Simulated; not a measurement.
```xyz
8
Lattice="5.8453 0.0000 0.0000 0.0000 0.0000 -5.8453 0.0000 5.8453 0.0000" Properties=species:S:1:pos:R:3 pbc="T T T"
K     2.9227    0.0000   -2.9227
K     0.0000    2.9227   -2.9227
K     0.0000    0.0000    0.0000
K     2.9227    2.9227    0.0000
F     4.3840    1.4613   -4.3840
F     1.4613    4.3840   -4.3840
F     1.4613    1.4613   -1.4613
F     4.3840    4.3840   -1.4613
```

Space group F-43m; a cell that goes back to a database of computed crystals (as listed there, or changed since), not necessarily the ambient phase; started from the BeS-216 prototype, which need not be the ambient phase.

All numbers below come from DFT, PBEsol, plane waves, PAW.

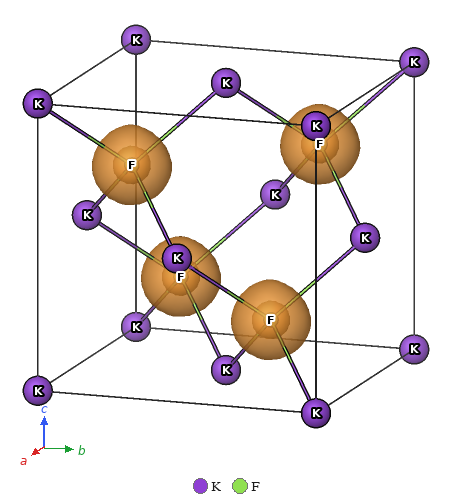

KF. Isosurface of the electron localisation function at 0.75 (orange), seen slightly off an axis. Core shells and regions of very low density are left out. Sticks mark near contacts.

Core electrons are frozen (PAW), and the valence fields are smoothed inside the atomic spheres.

### Identify the bonds, lone pairs and shells in this picture.

The surface consists of four regions wrapped around F (the valence shell of each), counted in one cell of 8 atoms. Regions shared between cells count once.

Values along some short contacts:
K–F (2.53 Å): the ELF is about 0.05 at the midpoint (a largely ionic contact).

### Metal or insulator at this level of theory?

It is gapped, with a Kohn–Sham gap of 5.3 eV at the computed k-points (the band edges may lie off the mesh, which would make the gap smaller).

The PBEsol relaxation behind this (2 atoms in its input) took 8 s on 2 threads of AMD EPYC 7R13 (Zen 3), with a peak memory of 0.34 GiB. Launch command: `dft run input.yaml --threads 2 --pin off --max-ram 29491MiB --backend cpu --events-out ev --progress --plain --runs-dir out`. The host was shared, so the time is rough. The program was a development build.
